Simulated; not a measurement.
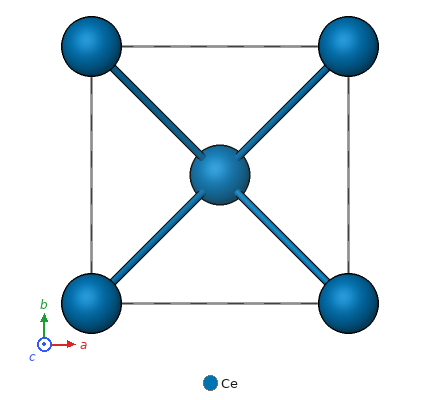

The structure, seen along [001]; the drawing may span several cells.

Structure (in its standard cell), the input geometry of an electronic-structure calculation (not necessarily at equilibrium); the starting structure was generated, so it need not be a known form of this composition:

```cif
data_structure
_symmetry_space_group_name_H-M 'Im-3m'
_symmetry_Int_Tables_number 229
_cell_length_a 4.0955
_cell_length_b 4.0955
_cell_length_c 4.0955
_cell_angle_alpha 90.000
_cell_angle_beta 90.000
_cell_angle_gamma 90.000
_cell_volume 68.69
loop_
_atom_site_label
_atom_site_type_symbol
_atom_site_symmetry_multiplicity
_atom_site_Wyckoff_symbol
_atom_site_fract_x
_atom_site_fract_y
_atom_site_fract_z
_atom_site_occupancy
Ce1 Ce 2 a 0.00000 0.00000 0.00000 1
```

Predict the [001] zone-axis pattern (120 kV, kinematic, B = 0.5 Å²).

The spots form a square net with both shortest vectors at d = 2.90 Å, 90.0° apart. They are 1 -1 0 and 1 1 0. The pattern has symmetry 4mm. The lattice centring (I) removes all reflections that break h + k + l = 2n.

Strongest reflections with d > 0.89 Å, one of each family (|F|² from tabulated Gaussian fits of the electron scattering factors, times a small damping for the curvature of the Ewald sphere):

```tsv
hkl	d (Å)	I (strongest = 100)
1 1 0	2.896	100
2 0 0	2.048	52
2 2 0	1.448	24
3 1 0	1.295	18
4 0 0	1.024	9
3 3 0	0.965	7
```

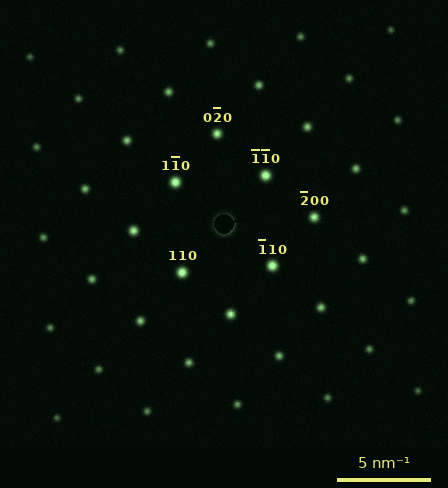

Calculated pattern, seen from the source side with [001] pointing towards the source.

The PBE single point behind this took 14 s of wall time on 2 threads (processor not recorded). The program was a development build.
